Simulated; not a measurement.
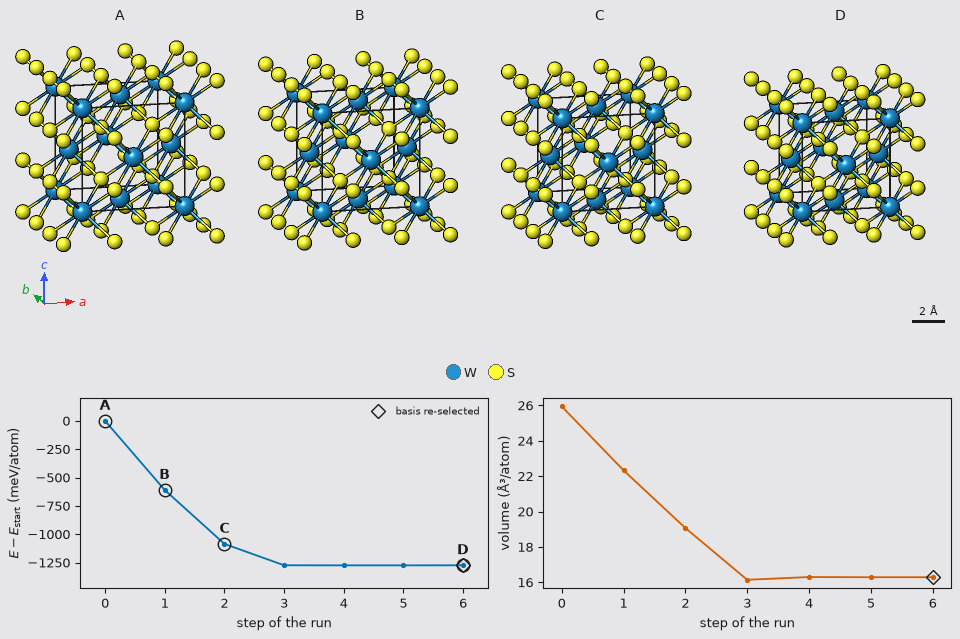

Frames of a relaxation of crystalline WS₂ (built on the fluorite type), marked on the history of the run. A ball-and-stick model of the conventional cell (4 times the calculation's cell), seen slightly off an axis. Lengths and directions refer to the drawn axes.

The calculation used DFT, PBEsol, plane waves, PAW. (plane-wave cutoff 420 eV; k-point mesh 6 × 6 × 6; occupations fermi dirac; smearing width 0.03 eV; no spin polarisation; cell and atoms relaxed; force threshold 0.01 eV/Å; at most 120 steps)

**What happens along the run?**

The energy falls by 1273 meV per atom in 5 accepted moves (6 points after the start). All forces vanish by symmetry, so only the cell relaxes. Pressure: −27.17 GPa at the start and 0.00 GPa at the end. The SCF was repeated once at an unchanged geometry on a basis and grid sized afresh for the cell, which shifted the energy by 0.5 meV per atom at most. The atoms keep their places relative to the cell (all moves are under 0.005 Å). Cell: a = b = c 6.778 → 5.804 Å (−14.4 %). Volume −37.2 %. Among the contacts that change: S–S 3.389 → 2.902 Å, S–W 2.935 → 2.513 Å. The space group stays Fm-3m (No. 225). Energy changes below include the shifts from bases selected anew. From step 0 to 1: volume −13.9 %, energy −610 meV per atom. From step 1 to 2: volume −14.6 %, energy −475 meV per atom. From step 2 to 6: volume −14.6 %, energy −189 meV per atom.

| step | E − E(0), meV/atom | pressure, GPa | volume, Å³/atom | note |
| --- | --- | --- | --- | --- |
| 0 | 0.00 | -27.17 | 25.946 |  |
| 1 | -609.55 | -26.18 | 22.333 |  |
| 2 | -1084.61 | -18.84 | 19.073 |  |
| 3 | -1273.07 | 1.56 | 16.146 |  |
| 4 | -1273.76 | -0.12 | 16.303 |  |
| 5 | -1273.76 | 0.00 | 16.291 |  |
| 6 | -1273.24 | 0.00 | 16.291 | same geometry, new basis |

The PBEsol relaxation behind this (3 atoms in its input) took 2.2 s of wall time on 2 threads of AMD EPYC 9R45 (Zen 5), with a peak memory of 0.42 GiB. Launch command: `dft run input.yaml --threads 2 --pin off --max-ram 2211MiB --backend cpu --events-out ev --progress --plain --runs-dir out`. The host was shared, so the time is rough. The program was a development build.
